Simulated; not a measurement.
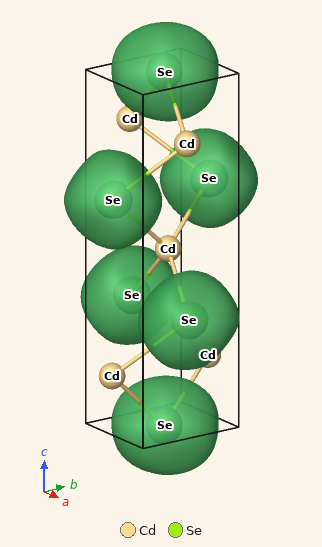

CdSe. Isosurface of the electron localisation function at 0.6 (green), seen slightly off an axis. Only the valence region is drawn (cores and ρ < 0.01 e/Å³ removed). Sticks mark near contacts.

Space group P3₂21; a structure generated by program, which may or may not match a known phase.

Level of theory: DFT r2SCAN, scalar-relativistic, plane waves, PAW.

Input

```
crystal:
  lattice:
    - [4.2821950492, 0.0, 0.0]
    - [-2.1410975246, 3.7084896966, 0.0]
    - [0.0, 0.0, 9.9417974711]
  atoms:
    - { symbol: Cd, position: [0.5386972931, 0.5386972931, 0.5] }
    - { symbol: Cd, position: [0.0, 0.4613027069, 0.8333333333] }
    - { symbol: Cd, position: [0.4613027069, 0.0, 0.1666666667] }
    - { symbol: Se, position: [0.5168698011, 0.5168698011, 0.0] }
    - { symbol: Se, position: [0.4831301989, 0.0, 0.6666666667] }
    - { symbol: Se, position: [0.0, 0.4831301989, 0.3333333333] }
basis:
  ecutwfc: 500
kpoints:
  mp_grid: { grid: [12, 12, 4] }
  band_path:
    path:
      - [[0.0, 0.0, 0.0], [0.5, 0.0, 0.0], [0.33333333, 0.33333333, 0.0], [0.0, 0.0, 0.0], [0.0, 0.0, 0.5], [0.5, 0.0, 0.5], [0.33333333, 0.33333333, 0.5], [0.0, 0.0, 0.5]]
      - [[0.5, 0.0, 0.5], [0.5, 0.0, 0.0]]
      - [[0.33333333, 0.33333333, 0.5], [0.33333333, 0.33333333, 0.0]]
    npoints: 14
hamiltonian:
  xc: r2scan
scf:
  occupations: { method: gaussian, width: 0.1 }
  n_extra_bands: 15
output:
  forces: true
  stress: true
  eigenvalues: true
  populations: true
  dos: { projected: true, de: 0.02, nscf_kmesh: { grid: [15, 15, 5] } }
  bader: true
  write_density: true
  write_potential: true
  elf: true
  volumetric_format: npy
```

Run with:

```sh
dft run input.yaml --threads 1 --pin off --max-ram 2560MiB --backend cpu --events-out ev --progress --plain --runs-dir out
```

Below, planes, directions and counts refer to the conventional cell (a = 4.28 Å, b = 4.28 Å, c = 9.94 Å, α = 90.00°, β = 90.00°, γ = 120.00°).

Identify the bonds, lone pairs and shells in this picture.

Answer. The surface consists of three regions wrapped around Se (the valence shell of each), counted in one cell of 6 atoms. Any copies at cell faces, edges or corners count once.

Values along some short contacts:
Cd–Se (2.68 Å): the ELF is about 0.40 at the midpoint and 0.15 at its lowest between the atoms. Cd–Se (2.75 Å): the ELF is about 0.35 at the midpoint and 0.15 at its lowest between the atoms.

Run time: the r2SCAN single point behind this (6 atoms in its input) took 8.8 min of wall time on one thread of Arm Neoverse V1, with a peak memory of 1.5 GiB. The host was shared, so the time is rough. The program was a development build.
